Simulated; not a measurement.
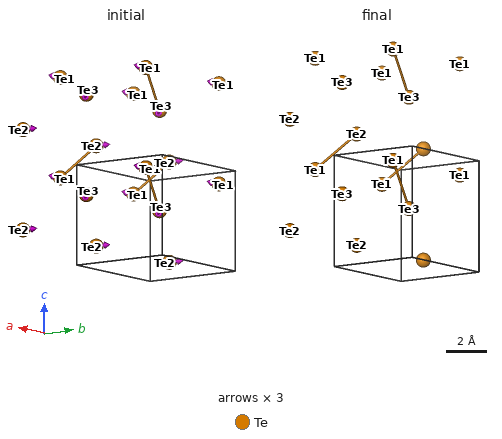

The structure of solid Te (built on the trigonal type) before (left) and after (right) a relaxation, at one scale. The purple arrows give the displacements (the part carried along by the change of the cell is left out), 3 times their true length.

The picture is a ball-and-stick view of the cell of the calculation, repeated 2 × 1 × 2 with one cell outlined, seen from a free direction.

Level of theory: DFT LDA, scalar-relativistic, plane waves, PAW.

The input:
```yaml
crystal:
  lattice:
    - [4.6986824466, 0.0, 0.0]
    - [-2.3493412233, 4.0691783631, 0.0]
    - [0.0, 0.0, 5.3308124611]
  atoms:
    - { symbol: Te, position: [0.2254, 0.0, 0.8333333333] }
    - { symbol: Te, position: [0.0, 0.2254, 0.1666666667] }
    - { symbol: Te, position: [0.7746, 0.7746, 0.5] }
basis:
  ecutwfc: 600
  ecutrho_ratio: 5
kpoints:
  mp_grid: { grid: [10, 10, 8] }
hamiltonian:
  xc: lda
scf:
  occupations: { method: gaussian, width: 0.05 }
output:
  forces: true
  stress: true
  eigenvalues: true
relax:
  f_tol: 0.01
  max_steps: 60
  cell: { stress_tol: 0.15 }
```

**What changed between the two?**

After 5 accepted moves (8 points after the start) the energy has fallen by 344 meV per atom. Largest force component: 3.2 eV/Å at the start, 0.0088 eV/Å at the end. Pressure: 10.09 GPa at the start and −0.10 GPa at the end. The line search rejected the trial steps at points 5, 6 of the run, counted from 0. The SCF was repeated once at an unchanged geometry on a basis and grid sized afresh for the cell, which shifted the energy by less than 0.05 meV per atom at most. The largest moves relative to the cell, 0.26 Å, are those of Te1, Te2 and Te3. Te1 goes along +a. Cell: a = b 4.699 → 4.287 Å (−8.8 %), c 5.331 → 5.914 Å (+10.9 %). Volume −7.6 %. Near-neighbour distances that change, for instance: Te1–Te2 3.697 → 3.316 Å, Te1–Te2 (another image) 2.554 → 2.901 Å. The space group stays P3_121 (No. 152). The run took about 2.7 core-minutes on a shared host.
